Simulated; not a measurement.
Geometry relaxation of Ni (part 1 of 3)

System: Ni (P6/mmm, 3 atoms in the cell).
Method: DFT, PBE, PAW with the program's default frozen-core files, scalar-relativistic, spin-polarised.

The structure was built on a prototype by a generator; it need not be a known phase. Its volume is 0.49 times that of the source entry. It belongs to a series of runs on one base structure; here: omega relaxed under pressure, PAW files. Figures and captions count atoms from 1; the log counts them from 0 in places.

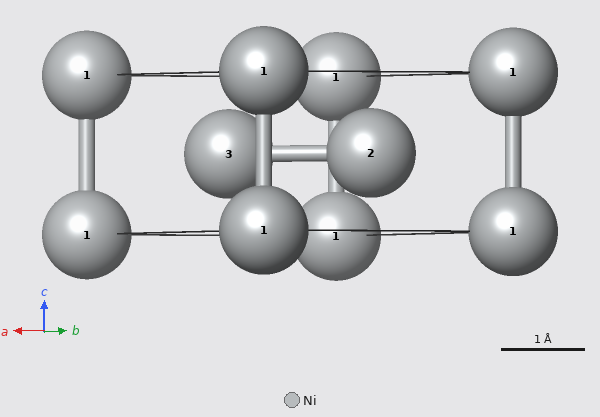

*The input geometry (ball-and-stick view of the cell of the calculation, seen at an oblique angle; atoms are numbered from 1 in the order of the input).*

**Key numbers**

- outcome: converged
- space group (tolerance 0.01 Å): P6/mmm (191)
- electrons treated: 54
- free energy: −17498.7193 eV
- Fermi energy: 41.107 eV
- net moment of the cell: 0.00 μB
- integrated absolute moment: 0.00 μB
- pressure: 739.98 GPa
- final volume: 16.26 Å³
- largest force (length of the vector) at the end: under 0.001 eV/Å
- final cell: a = 3.158 Å, b = 3.158 Å, c = 1.882 Å, α = 90.00°, β = 90.00°, γ = 120.00°
- hardware: 2 threads of Arm Neoverse V1, 24 GiB of memory available, shared host
- wall time: 1.7 min (CPU time 3.4 min)
- peak memory: 0.46 GiB

**Remarks**

The program warns: starting moments were lost or changed. The cell was relaxed to the target pressure of the input; what is minimised is then the enthalpy E + pV.

**Input file**
```yaml
crystal:
  lattice:
    - [3.1086360036, 0.0, 0.0]
    - [-1.5543180018, 2.6921577502, 0.0]
    - [0.0, 0.0, 1.9273543222]
  atoms:
    - { symbol: Ni, position: [0.0, 0.0, 0.0], spin: 1.0 }
    - { symbol: Ni, position: [0.3333333333, 0.6666666667, 0.5], spin: 1.0 }
    - { symbol: Ni, position: [0.6666666667, 0.3333333333, 0.5], spin: 1.0 }
magnetization:
  spin_polarized: true
kpoints:
  mp_grid: { grid: [12, 12, 16] }
scf:
  occupations: { method: fermi_dirac, width: 0.08 }
hamiltonian:
  xc: pbe
  pseudopotentials: { kind: paw }
output:
  forces: true
  stress: true
  eigenvalues: true
  write_density: true
  write_potential: true
  elf: true
  volumetric_format: npy
relax:
  f_tol: 0.005
  max_steps: 40
  cell: { p_target: 740.0, stress_tol: 0.37 }
```

Command:
```bash
dft run input.yaml --threads 2 --pin off --max-ram 7168MiB --backend cpu --events-out ev --progress --plain --runs-dir out
```

**Output**
```
Engine: dft, aarch64-unknown-linux-gnu
Pseudopotentials: kind: paw
Pseudopotential: Ni, paw, valence charge 18, recommended cutoff 420 eV (normal), Ni.paw
Functional definition: PBE
  parameter kappa = 0.804
  parameter beta = 0.06672455060314922
  exchange = pbe_x(kappa = kappa, mu = beta*pi^2/3)
  correlation = pbe_c(beta = beta)
Crystal: 3 atoms, lattice volume = 16.130 Å³
Basis set: ecut = 420 eV, 295 PW (Γ), exchange–correlation on 48×48×30 points (8 copies of the dense FFT grid, shifted against one another)
Bands: 35, of which v1, the nominal top of the filled ones, is band 27 counted from 1 (26 counted from 0)
Symmetry: 24 space group operations
Space group: P6/mmm (ITA 191), of the structure as read, at distance tolerance 2.5e-5 Å
Magnetic group: BNS 191.233 (UNI 1463), of the structure as read, at distance tolerance 2.5e-5 Å
k-points: 171 of 2304
Non-local potential: Ni, projectors of the file, l = 0: 3, l = 1: 2, l = 2: 3, l = 3: 1
PAW form: soft (Blöchl's): semilocal exchange-correlation on the pseudo side does not see the compensation charge
PAW one-centre angular grid: Ni, 590 points (default); XC on 64 Gauss nodes
Initial density: superposition of atomic densities (chi_scale 0.1, normalization cell)
Starting moments: Σ|m| = 3 μB on 3 of 3 sites
Initial wavefunctions: pseudopotential atomic-orbital guess
Functional: x = pbe(κ = 0.804, μ = 0.2195149727645171), c = pbe(β = 0.06672455060314922)
iter 1 solved again at ethr=2.72e-3 eV; its pass at ethr=3.10e-3 eV (dr2=1.47e0 eV) is discarded
SCF iter   1: F=—  HF=-17463.250196 eV  |F-HF|=—  |Δ(HF+E_count)|=         —  Δρ=9.31e-2 (↑9.31e-2 ↓6.30e-2)  dr2=1.48e0  dr2_m=2.66e-1  M=2.053 μB ∫|m|=2.067 μB  β_m=0.30  ethr=2.72e-3  ⟨swp⟩=1.1  Hψ=62721  notcnv=0
Mixer restart at iter 1: flushing history
preconditioner: auto → none  [metal: Δε(μ)=0.005 eV  Ē_g=18.865 eV  σ=0.080 eV  W_gap=0.01  n_scr=8 (ndim 8)  ℏωp=50.6 eV  f_vac=0.000  D(μ)=2.35/eV (n_scr^D=32)  sad-step TF]
SCF iter   2: F=—  HF=-17476.437458 eV  |F-HF|=—  |Δ(HF+E_count)|=    1.32e1  Δρ=5.48e-2 (↑5.05e-2 ↓5.48e-2)  dr2=9.82e-2  dr2_m=3.16e-1  M=1.813 μB ∫|m|=1.831 μB  β_m=0.43  ethr=2.72e-3  ⟨swp⟩=3.0  Hψ=15150  notcnv=0  defer=1
SCF iter   3: F=—  HF=-17477.987015 eV  |F-HF|=—  |Δ(HF+E_count)|=         —  Δρ=1.31e-1 (↑1.14e-1 ↓1.31e-1)  dr2=4.47e-2  dr2_m=2.18e0  M=0.641 μB ∫|m|=0.667 μB  β_m=1.00  ethr=1.82e-4  ⟨swp⟩=3.5  Hψ=25940  notcnv=0  defer=364
Mixer restart at iter 3: flushing history
SCF iter   4: F=—  HF=-17496.440119 eV  |F-HF|=—  |Δ(HF+E_count)|=    1.85e1  Δρ=5.54e-2 (↑2.87e-2 ↓5.54e-2)  dr2=6.23e-1  dr2_m=8.20e-2  M=0.403 μB ∫|m|=0.424 μB  β_m=0.43  ethr=9.26e-5  ⟨swp⟩=4.7  Hψ=33743  notcnv=0  defer=545
SCF iter   5: F=—  HF=-17497.635612 eV  |F-HF|=—  |Δ(HF+E_count)|=    1.20e0  Δρ=8.70e-2 (↑7.55e-2 ↓8.70e-2)  dr2=2.88e0  dr2_m=1.05e-2  M=0.465 μB ∫|m|=0.491 μB  β_m=0.23  ethr=9.26e-5  ⟨swp⟩=5.0  Hψ=31525  notcnv=0  defer=546  recentre
SCF iter   6: F=—  HF=-17497.119439 eV  |F-HF|=—  |Δ(HF+E_count)|=   5.16e-1  Δρ=3.71e-2 (↑1.54e-2 ↓3.71e-2)  dr2=2.14e-1  dr2_m=4.39e-2  M=0.394 μB ∫|m|=0.416 μB  β_m=0.10  ethr=9.26e-5  ⟨swp⟩=4.7  Hψ=30681  notcnv=0  defer=571
SCF iter   7: F=—  HF=-17497.462902 eV  |F-HF|=—  |Δ(HF+E_count)|=   3.43e-1  Δρ=1.81e-2 (↑8.37e-3 ↓1.81e-2)  dr2=2.06e-2  dr2_m=1.81e-2  M=0.404 μB ∫|m|=0.425 μB  β_m=0.27  ethr=9.26e-5  ⟨swp⟩=2.7  Hψ=18077  notcnv=0  defer=569
SCF iter   8: F=—  HF=-17497.982178 eV  |F-HF|=—  |Δ(HF+E_count)|=   5.19e-1  Δρ=9.57e-3 (↑8.41e-3 ↓9.57e-3)  dr2=2.22e-4  dr2_m=1.18e-2  M=0.282 μB ∫|m|=0.299 μB  β_m=0.63  ethr=3.82e-5  ⟨swp⟩=2.7  Hψ=20004  notcnv=0  defer=568
SCF iter   9: F=—  HF=-17497.985599 eV  |F-HF|=—  |Δ(HF+E_count)|=   3.42e-3  Δρ=1.00e-2 (↑7.63e-3 ↓1.00e-2)  dr2=4.82e-4  dr2_m=1.14e-2  M=0.275 μB ∫|m|=0.292 μB  β_m=0.82  ethr=4.10e-7  ⟨swp⟩=2.7  Hψ=22840  notcnv=0  defer=568
SCF iter  10: F=—  HF=-17497.987032 eV  |F-HF|=—  |Δ(HF+E_count)|=   1.43e-3  Δρ=8.75e-3 (↑8.25e-3 ↓8.75e-3)  dr2=7.32e-5  dr2_m=1.06e-2  M=0.262 μB ∫|m|=0.278 μB  β_m=0.74  ethr=4.10e-7  ⟨swp⟩=2.4  Hψ=21149  notcnv=0  defer=568
SCF iter  11: F=—  HF=-17497.987034 eV  |F-HF|=—  |Δ(HF+E_count)|=   1.69e-6  Δρ=8.77e-3 (↑7.74e-3 ↓8.77e-3)  dr2=3.29e-4  dr2_m=9.97e-3  M=0.253 μB ∫|m|=0.268 μB  β_m=0.29  ethr=1.36e-7  ⟨swp⟩=2.6  Hψ=17347  notcnv=0  defer=568
SCF iter  12: F=—  HF=-17497.986878 eV  |F-HF|=—  |Δ(HF+E_count)|=   1.56e-4  Δρ=7.03e-3 (↑6.39e-3 ↓7.03e-3)  dr2=7.07e-5  dr2_m=6.62e-3  M=0.225 μB ∫|m|=0.238 μB  β_m=0.06  ethr=1.36e-7  ⟨swp⟩=2.2  Hψ=18306  notcnv=0  defer=568
SCF iter  13: F=—  HF=-17497.980601 eV  |F-HF|=—  |Δ(HF+E_count)|=   6.28e-3  Δρ=5.49e-3 (↑5.49e-3 ↓5.05e-3)  dr2=1.09e-3  dr2_m=3.87e-3  M=0.199 μB ∫|m|=0.210 μB  β_m=0.22  ethr=1.31e-7  ⟨swp⟩=2.8  Hψ=23174  notcnv=0  defer=568
SCF iter  14: F=—  HF=-17497.986833 eV  |F-HF|=—  |Δ(HF+E_count)|=   6.23e-3  Δρ=3.87e-3 (↑3.87e-3 ↓2.89e-3)  dr2=1.53e-3  dr2_m=1.14e-3  M=0.120 μB ∫|m|=0.126 μB  β_m=0.64  ethr=1.31e-7  ⟨swp⟩=3.5  Hψ=26932  notcnv=0  defer=568
SCF iter  15: F=—  HF=-17497.986916 eV  |F-HF|=—  |Δ(HF+E_count)|=   8.33e-5  Δρ=2.29e-3 (↑1.41e-3 ↓2.29e-3)  dr2=1.23e-3  dr2_m=1.25e-4  M=0.056 μB ∫|m|=0.059 μB  β_m=0.62  ethr=1.31e-7  ⟨swp⟩=3.8  Hψ=26562  notcnv=0  defer=568
SCF iter  16: F=—  HF=-17497.986786 eV  |F-HF|=—  |Δ(HF+E_count)|=   1.30e-4  Δρ=7.86e-4 (↑7.86e-4 ↓6.02e-4)  dr2=7.37e-6  dr2_m=6.85e-5  M=0.037 μB ∫|m|=0.039 μB  β_m=0.78  ethr=1.31e-7  ⟨swp⟩=2.9  Hψ=22362  notcnv=0  defer=568
SCF iter  17: F=—  HF=-17497.986780 eV  |F-HF|=—  |Δ(HF+E_count)|=   6.01e-6  Δρ=3.28e-4 (↑1.21e-4 ↓3.28e-4)  dr2=1.24e-5  dr2_m=2.96e-6  M=0.011 μB ∫|m|=0.012 μB  β_m=0.65  ethr=1.37e-8  ⟨swp⟩=3.1  Hψ=22972  notcnv=0  defer=568
SCF iter  18: F=—  HF=-17497.986776 eV  |F-HF|=—  |Δ(HF+E_count)|=   3.78e-6  Δρ=1.70e-4 (↑1.70e-4 ↓1.23e-4)  dr2=6.17e-6  dr2_m=1.08e-6  M=0.006 μB ∫|m|=0.006 μB  β_m=0.64  ethr=1.37e-8  ⟨swp⟩=2.6  Hψ=21682  notcnv=0  defer=568
SCF iter  19: F=—  HF=-17497.986782 eV  |F-HF|=—  |Δ(HF+E_count)|=   5.17e-6  Δρ=1.10e-4 (↑1.10e-4 ↓7.61e-5)  dr2=7.11e-7  dr2_m=1.07e-6  M=0.004 μB ∫|m|=0.004 μB  β_m=0.82  ethr=1.14e-8  ⟨swp⟩=1.8  Hψ=14009  notcnv=0  defer=568
SCF iter  20: F=—  HF=-17497.986783 eV  |F-HF|=—  |Δ(HF+E_count)|=   1.02e-6  Δρ=7.30e-5 (↑7.30e-5 ↓5.24e-5)  dr2=2.45e-7  dr2_m=5.01e-7  M=-0.002 μB ∫|m|=0.002 μB  β_m=0.73  ethr=1.32e-9  ⟨swp⟩=3.0  Hψ=22984  notcnv=0  defer=568
SCF iter  21: F=—  HF=-17497.986783 eV  |F-HF|=—  |Δ(HF+E_count)|=   9.78e-8  Δρ=1.64e-5 (↑1.64e-5 ↓1.08e-5)  dr2=1.54e-8  dr2_m=2.29e-8  M=-0.001 μB ∫|m|=0.001 μB  β_m=0.85  ethr=4.54e-10  ⟨swp⟩=2.5  Hψ=18353  notcnv=0  defer=568
SCF iter  22: F=—  HF=-17497.986783 eV  |F-HF|=—  |Δ(HF+E_count)|=   2.36e-8  Δρ=7.98e-6 (↑7.98e-6 ↓7.30e-6)  dr2=3.29e-9  dr2_m=7.54e-9  M=-0.000 μB ∫|m|=0.000 μB  β_m=0.93  ethr=2.84e-11  ⟨swp⟩=3.0  Hψ=22025  notcnv=0  defer=568
SCF iter  23: F=—  HF=-17497.986783 eV  |F-HF|=—  |Δ(HF+E_count)|=  4.26e-10  Δρ=9.05e-7 (↑8.21e-7 ↓9.05e-7)  dr2=2.82e-10  dr2_m=7.01e-12  M=-0.000 μB ∫|m|=0.000 μB  β_m=0.96  ethr=6.09e-12  ⟨swp⟩=2.6  Hψ=20759  notcnv=0  defer=568
SCF iter  24: F=-17497.986783 eV  HF=-17497.986783 eV  |F-HF|=3.64e-12  |Δ(HF+E_count)|=  7.64e-11  Δρ=1.61e-7 (↑1.21e-7 ↓1.61e-7)  dr2=8.09e-13  dr2_m=2.18e-12  M=-0.000 μB ∫|m|=0.000 μB  ethr=1.00e-12  ⟨swp⟩=16.4  Hψ=110981  notcnv=0
WARN: the starting moments were not kept: the SCF closed with an absolute magnetisation of 2.8e-5 μB, where they sum to 3 μB in size (3 sites). That is at most 0.1 of that sum. Measured as dr2_m measures the in/out step, that magnetisation stands 8.8e-10 eV from none, at or under the dr2_threshold of 1.0e-7 eV: it is no larger than a step whose dr2_m would equal this threshold. The system may hold no moment; this SCF shows only that its start led to no more than that. To try another start: raise the starting moments (crystal.atoms[].spin, magnetization.per_species, magnetization.initial_magnetization, or on a non-collinear deck that types none of these the spinor_matrix: blocks that start its atoms; where the total moment is fixed, keep their sum and leave initial_magnetization as it is; typed ones take the place of any that the run laid by itself, positive ones on a crystal's lanthanoids without a Hubbard term where scf.initial_density.shell_occupations: [] is typed) or, if the notice of its spin-set hold's release reads "site moments contracting" or "site moments show no strong build", lengthen the hold (scf.mixing.spin_hold: { on: { confirm: 4 } }). Each may lead to a state that holds a moment. A second SCF, from the converged charge density, with the starting moments and any scf.initial_density.shell_occupations laid on it anew, would have followed, and was not run: the deck does not ask for one (magnetization.retry_lost_moments is false, the default). To let it run, set magnetization.retry_lost_moments: true and run the deck again, where that key's refused combinations let it; where memory then withholds it, that run's warning says so.
SCF 1 converged in 24 iterations: F = -17497.986783 eV  dr2 = 8.09e-13
  Residual-converged pass: ⟨swp⟩=1.0  Hψ=13377  notcnv=0  max |occ|·‖R‖ = 7.1e-9 eV (tolerance 1.0e-8 eV)  dr2=8.09e-13  dr2_m=2.18e-12  dr2_onsite=3.16e-12  max |Δocc| = 4.0e-12
  greatest PAW one-centre occupation: 1.005 electrons in one spin orbital (limit 2), on the Ni atom at site 2 (counted from 0), in its partial waves of l = 1
relax step   1: F+E_penalty+E_count = -17497.98678279 eV  Δ(F+E_penalty+E_count) = +0.000e0 eV  max|allowed force component| = 1.573e-16 eV/Å  Δτ_max = 0.0000 Å  P = +763.942 GPa  Ω = 16.130 Å³  (24 SCF iters, accepted)
Crystal: 3 atoms, lattice volume = 16.311 Å³
Initial density: handed on by an earlier stage of this run
Starting moments: Σ|m| = 3 μB on 3 of 3 sites; this step starts from the density that it was given
Initial wavefunctions: those handed on with the density
iter 1 solved again at ethr=2.25e-5 eV; its pass at ethr=3.10e-3 eV (dr2=1.21e-2 eV) is discarded
SCF iter   1: F=—  HF=-17498.963053 eV  |F-HF|=—  |Δ(HF+E_count)|=         —  Δρ=7.89e-3 (↑7.89e-3 ↓5.38e-3)  dr2=1.13e-2  dr2_m=1.47e-3  M=-0.007 μB ∫|m|=0.008 μB  β_m=0.30  ethr=2.25e-5  ⟨swp⟩=2.0  Hψ=65613  notcnv=0
preconditioner: auto → none  [metal: Δε(μ)=0.001 eV  Ē_g=19.164 eV  σ=0.080 eV  W_gap=0.00  n_scr=8 (ndim 8)  ℏωp=50.4 eV  f_vac=0.000  D(μ)=4.36/eV (n_scr^D=100)]
SCF iter   2: F=—  HF=-17498.968006 eV  |F-HF|=—  |Δ(HF+E_count)|=   4.95e-3  Δρ=1.33e-2 (↑1.32e-2 ↓1.33e-2)  dr2=8.03e-2  dr2_m=7.54e-4  M=-0.006 μB ∫|m|=0.007 μB  β_m=0.14  ethr=2.09e-5  ⟨swp⟩=2.5  Hψ=18675  notcnv=0  recentre
SCF iter   3: F=—  HF=-17498.962430 eV  |F-HF|=—  |Δ(HF+E_count)|=   5.58e-3  Δρ=5.67e-3 (↑5.67e-3 ↓3.59e-3)  dr2=5.03e-3  dr2_m=9.89e-4  M=-0.006 μB ∫|m|=0.008 μB  β_m=0.09  ethr=2.09e-5  ⟨swp⟩=2.2  Hψ=17685  notcnv=0  defer=2
SCF iter   4: F=—  HF=-17498.962243 eV  |F-HF|=—  |Δ(HF+E_count)|=   1.87e-4  Δρ=3.22e-3 (↑3.22e-3 ↓1.69e-3)  dr2=2.96e-4  dr2_m=5.92e-4  M=-0.006 μB ∫|m|=0.007 μB  β_m=0.18  ethr=9.32e-6  ⟨swp⟩=1.0  Hψ=12686  notcnv=0  defer=2
SCF iter   5: F=—  HF=-17498.962618 eV  |F-HF|=—  |Δ(HF+E_count)|=   3.75e-4  Δρ=9.10e-4 (↑8.01e-4 ↓9.10e-4)  dr2=4.82e-5  dr2_m=8.82e-5  M=-0.005 μB ∫|m|=0.005 μB  β_m=0.31  ethr=5.49e-7  ⟨swp⟩=2.1  Hψ=20455  notcnv=0  defer=2
SCF iter   6: F=—  HF=-17498.962713 eV  |F-HF|=—  |Δ(HF+E_count)|=   9.44e-5  Δρ=2.72e-4 (↑1.50e-4 ↓2.72e-4)  dr2=8.11e-6  dr2_m=1.71e-6  M=-0.004 μB ∫|m|=0.005 μB  β_m=0.49  ethr=8.93e-8  ⟨swp⟩=2.9  Hψ=22594  notcnv=0  defer=2
SCF iter   7: F=—  HF=-17498.962712 eV  |F-HF|=—  |Δ(HF+E_count)|=   8.01e-7  Δρ=9.12e-5 (↑9.12e-5 ↓6.11e-5)  dr2=2.05e-6  dr2_m=1.07e-7  M=-0.004 μB ∫|m|=0.004 μB  β_m=0.61  ethr=1.50e-8  ⟨swp⟩=2.6  Hψ=17982  notcnv=0  defer=2
iter 8 did not close the SCF: its close was put off for a magnetic moment that had not settled (scf_convergence_deferred on its scf_iter line)
SCF iter   8: F=-17498.962712 eV  HF=-17498.962712 eV  |F-HF|=9.17e-8  |Δ(HF+E_count)|=   2.03e-7  Δρ=3.85e-5 (↑1.48e-5 ↓3.85e-5)  dr2=1.22e-7  dr2_m=8.05e-8  M=-0.004 μB ∫|m|=0.004 μB  β_m=0.74  ethr=5.56e-10  ⟨swp⟩=13.0  Hψ=108904  notcnv=0
iter 9 did not close the SCF: its close was put off for a magnetic moment that had not settled (scf_convergence_deferred on its scf_iter line)
SCF iter   9: F=-17498.962712 eV  HF=-17498.962712 eV  |F-HF|=7.15e-9  |Δ(HF+E_count)|=   1.99e-8  Δρ=2.73e-5 (↑2.73e-5 ↓1.87e-5)  dr2=1.57e-8  dr2_m=7.35e-8  M=-0.004 μB ∫|m|=0.004 μB  β_m=0.87  ethr=2.26e-10  ⟨swp⟩=9.0  Hψ=87368  notcnv=0
iter 10 did not close the SCF: its close was put off for a magnetic moment that had not settled (scf_convergence_deferred on its scf_iter line)
SCF iter  10: F=-17498.962712 eV  HF=-17498.962712 eV  |F-HF|=5.94e-9  |Δ(HF+E_count)|=   3.03e-8  Δρ=2.27e-5 (↑2.27e-5 ↓1.75e-5)  dr2=9.57e-9  dr2_m=5.49e-8  M=-0.003 μB ∫|m|=0.003 μB  β_m=0.93  ethr=2.90e-11  ⟨swp⟩=8.2  Hψ=85406  notcnv=0
iter 11 did not close the SCF: its close was put off for a magnetic moment that had not settled (scf_convergence_deferred on its scf_iter line)
SCF iter  11: F=-17498.962712 eV  HF=-17498.962712 eV  |F-HF|=1.46e-10  |Δ(HF+E_count)|=   2.88e-8  Δρ=1.64e-5 (↑1.57e-5 ↓1.64e-5)  dr2=3.66e-9  dr2_m=3.68e-8  M=-0.003 μB ∫|m|=0.003 μB  β_m=0.59  ethr=1.77e-11  ⟨swp⟩=8.2  Hψ=86509  notcnv=0
iter 12 did not close the SCF: its close was put off for a magnetic moment that had not settled (scf_convergence_deferred on its scf_iter line)
SCF iter  12: F=-17498.962712 eV  HF=-17498.962712 eV  |F-HF|=4.67e-8  |Δ(HF+E_count)|=   3.80e-8  Δρ=1.75e-5 (↑9.12e-6 ↓1.75e-5)  dr2=4.98e-8  dr2_m=1.35e-8  M=-0.002 μB ∫|m|=0.002 μB  β_m=0.84  ethr=6.78e-12  ⟨swp⟩=8.1  Hψ=86097  notcnv=0
SCF iter  13: F=—  HF=-17498.962712 eV  |F-HF|=—  |Δ(HF+E_count)|=   6.31e-8  Δρ=3.54e-5 (↑3.54e-5 ↓2.78e-5)  dr2=4.44e-7  dr2_m=2.57e-9  M=-0.000 μB ∫|m|=0.000 μB  β_m=0.57  ethr=6.78e-12  ⟨swp⟩=3.8  Hψ=27660  notcnv=0  recentre
iter 14 did not close the SCF: its close was put off for a magnetic moment that had not settled (scf_convergence_deferred on its scf_iter line)
SCF iter  14: F=-17498.962712 eV  HF=-17498.962712 eV  |F-HF|=6.98e-9  |Δ(HF+E_count)|=   4.95e-8  Δρ=7.99e-6 (↑3.64e-6 ↓7.99e-6)  dr2=7.90e-9  dr2_m=3.21e-9  M=-0.001 μB ∫|m|=0.001 μB  β_m=0.65  ethr=6.78e-12  ⟨swp⟩=8.1  Hψ=88522  notcnv=0
iter 15 did not close the SCF: its close was put off for a magnetic moment that had not settled (scf_convergence_deferred on its scf_iter line)
SCF iter  15: F=-17498.962712 eV  HF=-17498.962712 eV  |F-HF|=1.26e-9  |Δ(HF+E_count)|=   4.14e-9  Δρ=2.81e-6 (↑1.27e-6 ↓2.81e-6)  dr2=1.35e-9  dr2_m=2.82e-10  M=-0.000 μB ∫|m|=0.000 μB  β_m=0.68  ethr=6.78e-12  ⟨swp⟩=7.9  Hψ=83776  notcnv=0
SCF iter  16: F=-17498.962712 eV  HF=-17498.962712 eV  |F-HF|=1.46e-11  |Δ(HF+E_count)|=  2.87e-10  Δρ=3.86e-7 (↑1.93e-7 ↓3.86e-7)  dr2=1.91e-11  dr2_m=7.73e-12  M=-0.000 μB ∫|m|=0.000 μB  ethr=2.50e-12  ⟨swp⟩=7.3  Hψ=75195  notcnv=0
the starting moments were not kept: the SCF closed with an absolute magnetisation of 2.1e-5 μB, where they sum to 3 μB in size (3 sites). That is at most 0.1 of that sum. Measured as dr2_m measures the in/out step, that magnetisation stands 4.8e-10 eV from none, at or under the dr2_threshold of 3.0e-7 eV: it is no larger than a step whose dr2_m would equal this threshold.
SCF 2 converged in 16 iterations: F = -17498.962712 eV  dr2 = 1.91e-11
[... from here on the iterations of each SCF are left out, up to the last one ...]
relax step   2: F+E_penalty+E_count = -17498.96271197 eV  Δ(F+E_penalty+E_count) = -9.759e-1 eV  max|allowed force component| = 4.102e-16 eV/Å  Δτ_max = 0.0000 Å  P = +731.102 GPa  Ω = 16.311 Å³  energy of the carried Pulay correction = -1.211e-3 eV  (16 SCF iters, dr2 threshold 3.00e-7 eV, accepted)
```
